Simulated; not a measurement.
Structure (in its standard cell), the geometry relaxed at fixed volume with DFT PBE, spin-orbit coupling, plane waves, PAW; the starting structure was generated, so it need not be a known form of this composition:

Space group P6_3/mmc (No. 194). a = 3.699 Å, b = 3.699 Å, c = 5.577 Å, α = 90.00°, β = 90.00°, γ = 120.00°
```csv
atom,site,symmetry,x,y,z
Hg,2d,-6m2,0.3333,0.6667,0.7500
```

> Predict the [001] zone-axis pattern (80 kV, kinematic, B = 0.5 Å²).

The spots form a hexagonal net with both shortest vectors at d = 3.20 Å, 60.0° apart. They are 1 -1 0 and 1 0 0. The pattern has symmetry 6mm. No reflection of this zone is absent.

Strongest reflections with d > 0.98 Å, one of each family (|F|² from tabulated Gaussian fits of the electron scattering factors, times a small damping for the curvature of the Ewald sphere):

```csv
hkl,d (Å),I (strongest = 100)
2 -1 0,1.850,100
1 0 0,3.204,53
3 0 0,1.068,29
2 0 0,1.602,19
3 -1 0,1.211,10
```

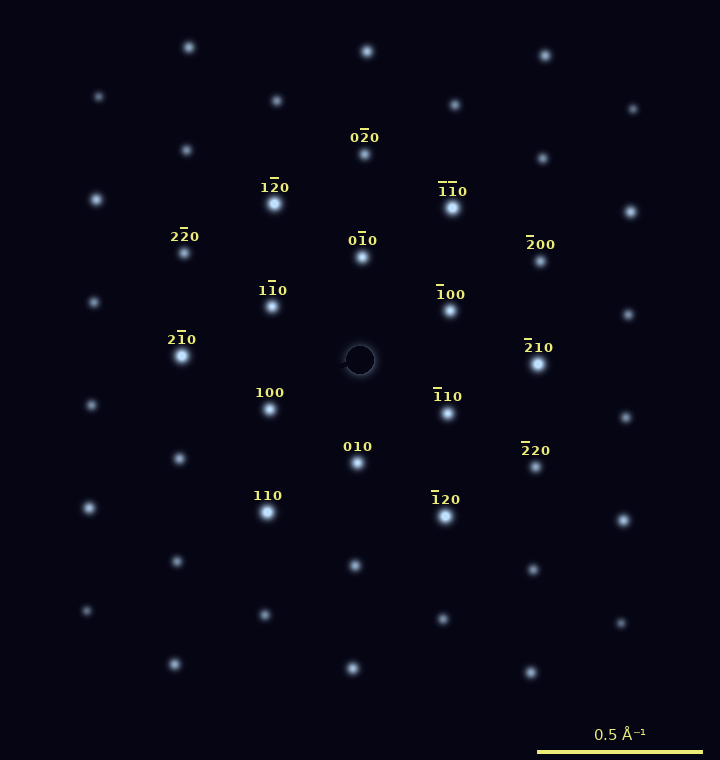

Calculated pattern, seen from the source side with [001] pointing towards the source.

The PBE fixed-volume relaxation with spin-orbit coupling behind this (2 atoms in its input) needed 4.5 min of wall time on 4 threads (processor not recorded). The program was a development build.
